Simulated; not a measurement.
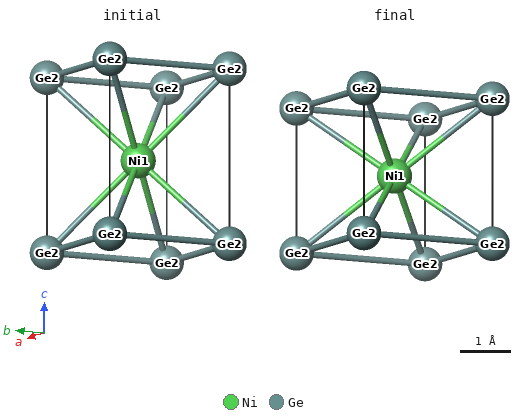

The structure of a crystal of NiGe (built on the CuAu (L1_0)_123 type) (coarse preliminary run) before (left) and after (right) a relaxation, at one scale.

The picture is a ball-and-stick view of the cell of the calculation, seen from a free direction.

Case: CuAu (L1_0) type (P4/mmm, No. 123).

Level of theory: DFT PBE, scalar-relativistic, plane waves, PAW.

Input file:
```yaml
crystal:
  lattice:
    - [2.7561760212, 0.0, 0.0]
    - [0.0, 2.7561760212, 0.0]
    - [0.0, 0.0, 3.6125592849]
  atoms:
    - { symbol: Ni, position: [0.5, 0.5, 0.5] }
    - { symbol: Ge, position: [0.0, 0.0, 0.0] }
basis:
  ecutwfc: 420
kpoints:
  mp_grid: { grid: [6, 6, 6] }
hamiltonian:
  xc: pbe
scf:
  occupations: { method: gaussian, width: 0.1 }
  lower_state_search: "off"
output:
  forces: true
  stress: true
  eigenvalues: true
relax:
  adjacent_minimum: "off"
  f_tol: 0.04
  max_steps: 70
  cell: { stress_tol: 0.4 }
```

Launched with:
```bash
dft run input.yaml --threads 1 --pin off --max-ram 2560MiB --backend cpu --events-out ev --progress --plain --runs-dir out
```

What changed between the two?

The atoms keep their places relative to the cell (all moves are under 0.005 Å). The drawn cell changes as follows: a = b 2.756 → 2.959 Å (+7.4 %), c 3.613 → 2.993 Å (−17.2 %); the volume changes by −4.5 %. Among the contacts that change: Ge2–Ge2 2.756 → 2.959 Å, Ni1–Ni1 2.756 → 2.959 Å, Ni1–Ge2 2.657 → 2.572 Å. The space group, which depends on the tolerance, stays P4/mmm (No. 123). After 5 accepted moves (6 points after the start) the energy has fallen by 0.118 eV per cell of the calculation. All forces vanish by symmetry, so only the cell relaxes. Pressure: −5.44 GPa at the start and −0.09 GPa at the end. At 1 point the geometry stayed and the basis and grid were re-selected for the new cell (energy shift of 1.1 meV per cell of the calculation at most each time).

Limits of the set-up: the k-point mesh may be coarse for a cell with partly filled bands.

Timing: the PBE cell relaxation behind this (2 atoms in its input) needed 23 s of wall time on one thread (processor not recorded). The program was a development build.
